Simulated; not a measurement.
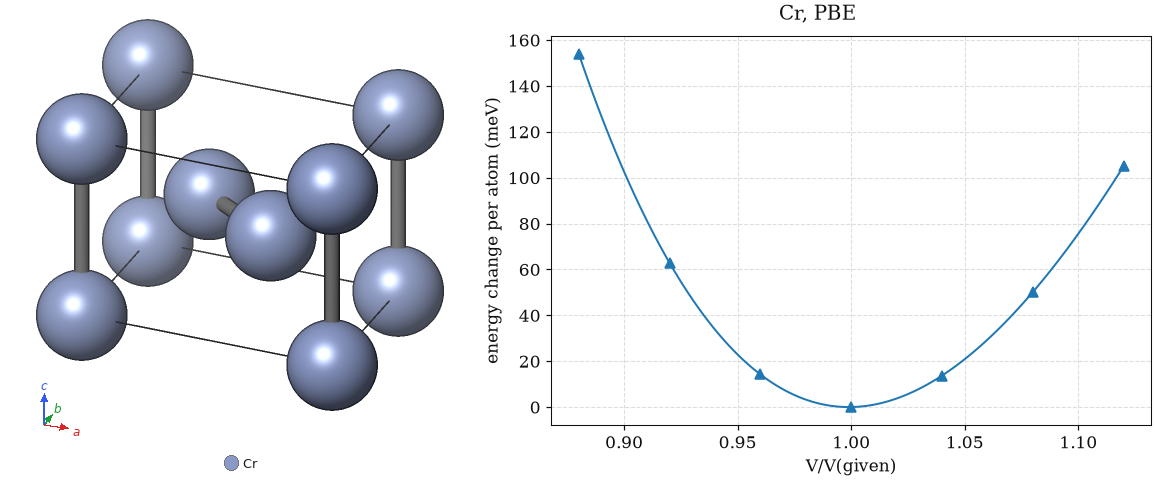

The figure shows the energy change per atom against V/V(given) for Cr, space group P6/mmm (No. 191). The conventional cell is drawn beside the plot.

The given structure:
```
Cr
1.0
     4.23371    0.00000    0.00000
    -2.11686    3.66650    0.00000
     0.00000    0.00000    2.29043
Cr
3
Direct
  0.00000 0.00000 0.00000
  0.33333 0.66667 0.50000
  0.66667 0.33333 0.50000
```

Calculation: plane-wave DFT, scalar-relativistic PAW made under PBE with cores redone for the functional, no dispersion; the given relaxed cell is scaled uniformly, energy at zero smearing counts from the unscaled cell, pressure at the given Fermi-Dirac smearing is positive in compression. Level: PBE, no spin polarisation.

wave cutoff 420 eV; smearing width 0.1 eV; k mesh 10×10×15.

V(given) is 11.85 Å³/atom.

From this curve and the settings, what does the calculation give for the pressure at the same points?

The pressure falls from 39.38 GPa at V/V(given) 0.88 to −20.92 GPa at 1.12, and changes sign near 1.00.

| V/V(given) | pressure (GPa) |
| --- | --- |
| 0.88 | 39.38 |
| 0.92 | 23.46 |
| 0.96 | 10.55 |
| 1.00 | 0.07 |
| 1.04 | −8.44 |
| 1.08 | −15.34 |
| 1.12 | −20.92 |

Limits of the calculation: held non-magnetic: a magnetic state may lie lower.

Cost: 7 timed runs behind this (PBE equation of state; inputs of 3 atoms) took 5.5 to 8.5 s of wall time each (median 6.1 s), on one thread (processor not recorded). The program was a development build.
